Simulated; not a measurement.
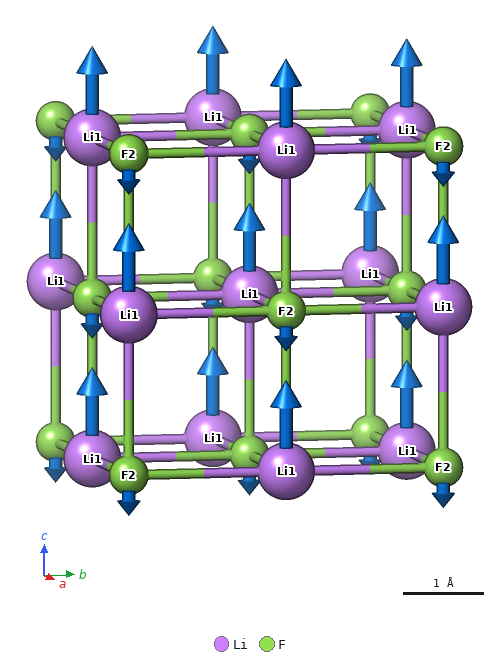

One vibrational mode of crystalline LiF (a generated structure) at the zone centre. The blue arrows give the relative displacements of the atoms. The picture is a ball-and-stick view of the conventional cell (4 times the calculation's cell), seen slightly off an axis. Lengths and directions refer to the drawn axes.

The calculation used DFT PBE, scalar-relativistic, plane waves, PAW. Settings: plane-wave cutoff 420 eV; k-point mesh 12 × 12 × 12; occupations fixed; no spin polarisation.

Frequencies are those without the non-analytic (LO–TO) term.

Question: Describe the mode and give its frequency.

Answer: This is the T₁u mode (triply degenerate; one member of the set is drawn) at 7.97 THz, the only optical level, infrared-active by symmetry. The Li sublattice moves against the F sublattice, along c; it stretches the shortest F–Li bonds (2.03 Å); the kinetic energy is shared as Li 73 %, F 27 %. Its infrared intensity is 15 (D/Å)²/amu for the set. The value is the transverse one; the longitudinal partner lies at 619 cm⁻¹.

Timing: the PBE phonon run behind this took 2 min (wall time) on one thread of Arm Neoverse V2, with a peak memory of 0.85 GiB. Command: `dft run input.yaml --threads 1 --pin off --max-ram 2560MiB --backend cpu --events-out ev --progress --plain --runs-dir out`. The host was shared, so the time is rough. The program was a development build.
